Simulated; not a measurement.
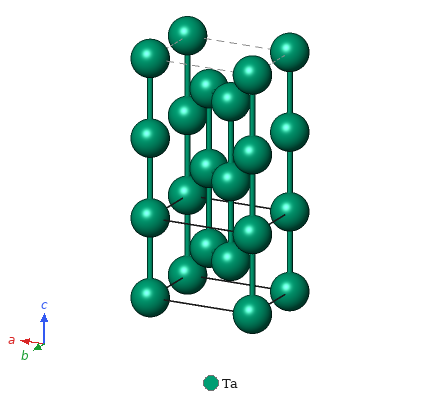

Ta (P6/mmm, No. 191): the input geometry of a calculation; the starting structure was generated, so it need not be a known form of this composition.

```
Ta
1.0
     4.84931    0.00000    0.00000
    -2.42466    4.19963    0.00000
     0.00000    0.00000    2.71223
Ta
3
Direct
  0.00000 0.00000 0.00000
  0.33333 0.66667 0.50000
  0.66667 0.33333 0.50000
```

What will a Z-contrast image along [102] show? Simulated incoherent Z contrast: every atom adds Z^1.7 spread by a probe of 0.94 Å full width; channelling and multiple scattering are left out.

Answer. The columns repeat on a rectangular net of 1.81 × 4.20 Å (plane group p2mm). All columns are alike (Ta). The shortest distance between visible columns is 1.40 Å in projection. Along the beam the structure repeats every 7.28 Å (by the cell; the image doesn't show it).

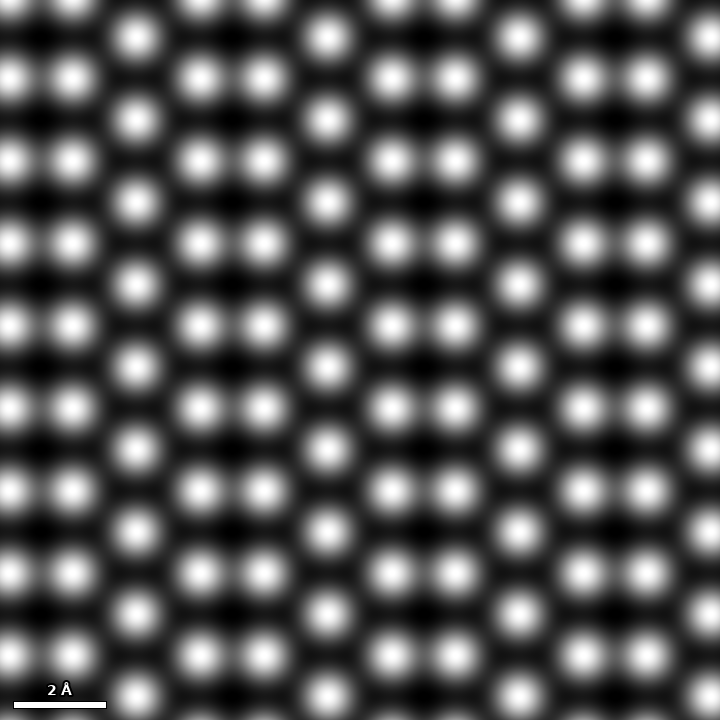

The simulated image.

Run time: the calculation behind this (3 atoms in its input) needed 34 s of wall time on one thread of Intel Xeon Platinum 8259CL (Skylake/Cascade Lake). The host was shared, and the program was a development build.
